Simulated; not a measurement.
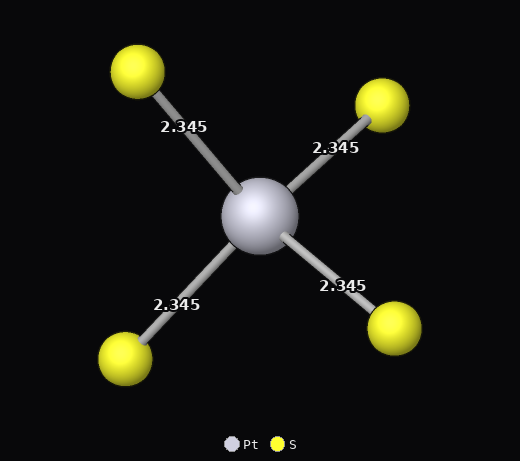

The surroundings of site Pt1 (at 0.000, 0.000, 0.000) in PtS (F-43m, No. 216), with bond lengths in Å.

Source of the atomic positions: coordinates from a relaxation with DFT, PBE, PAW with the program's default frozen-core files, scalar-relativistic; the starting structure was generated, so it need not be a known form of this composition.

```
CELL_PARAMETERS angstrom
5.41484 0.00000 0.00000
0.00000 5.41484 0.00000
0.00000 0.00000 5.41484
ATOMIC_POSITIONS crystal
Pt 0.00000 0.00000 0.00000
S 0.25000 0.25000 0.75000
Pt 0.00000 0.50000 0.50000
S 0.25000 0.75000 0.25000
Pt 0.50000 0.00000 0.50000
S 0.75000 0.25000 0.25000
Pt 0.50000 0.50000 0.00000
S 0.75000 0.75000 0.75000
```

Bond valence s = exp((R0 − d)/b), R0 fitted to published crystal structures with b = 0.37 Å; R0 in Å: Pt2+–S 2.104.

Calculate the bond-valence sum of Pt1 from the bonds drawn.

4 × 0.521 = 2.09 v.u., against a formal valence of 2: a close match.

And over the whole structure?

| site | x, y, z | formal valence | bond-valence sum | difference |
| --- | --- | --- | --- | --- |
| Pt1 | 0.000, 0.000, 0.000 | +2 | 2.11 | 0.11 |
| S1 | 0.250, 0.250, 0.750 | −2 | 2.11 | 0.11 |

These sums include all anions within 5 Å. The global instability index (root mean square of the differences over all atoms) is 0.11 v.u.: moderate strain, common in real structures. Cells relaxed with PBE tend to have slightly long bonds, which would lower such sums; a cell held at other lengths needn't follow.

Timing: the run behind this (2 atoms in its input) took 10 s of wall time on one thread (processor not recorded). The program was a development build.
